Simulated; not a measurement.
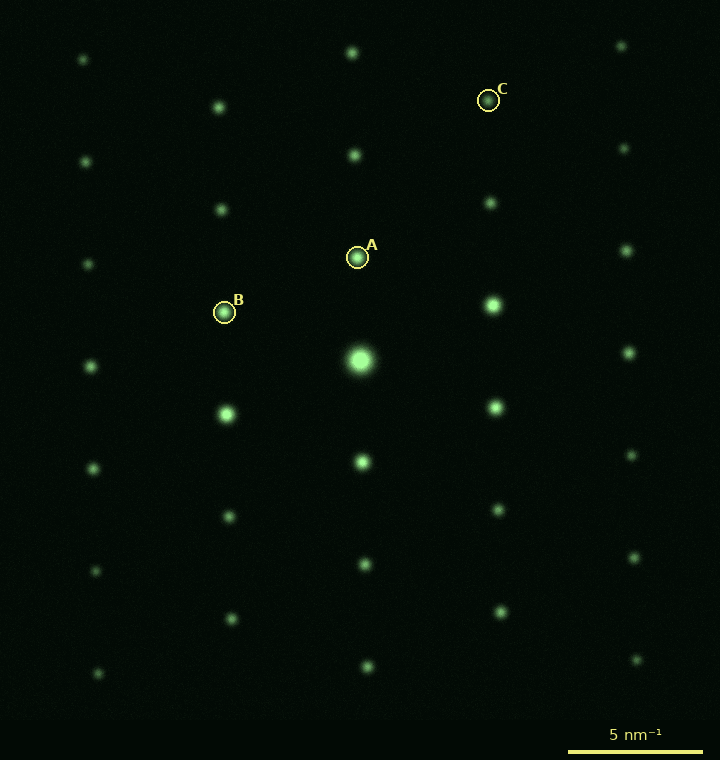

Kinematic zone-axis pattern, calculated for 80 keV electrons with B = 1 Å². The zone axis points towards the electron source and the pattern is seen from the source side.

Crystal: TaO2, space group P-3m1 (No. 164), a = 3.01 Å, c = 5.26 Å (hexagonal axes). Structure: the end point of a relaxation with the program, DFT PBEsol, scalar-relativistic, plane waves, PAW; the starting structure was generated, so it need not be a known form of this composition.

Spot A is indexed 0 -1 0 and spot B 1 -1 -2.

Q: Give hkl for C.

A: C = 3A − B = -1 -2 2 (d = 0.922 Å).

Q: Find the zone axis.

A: The cross product of A and B is parallel to [201]; every spot obeys hu + kv + lw = 0.

Time and hardware: the PBEsol cell relaxation behind this (3 atoms in its input) took 2.7 min on 4 threads (processor not recorded). The program was a development build.
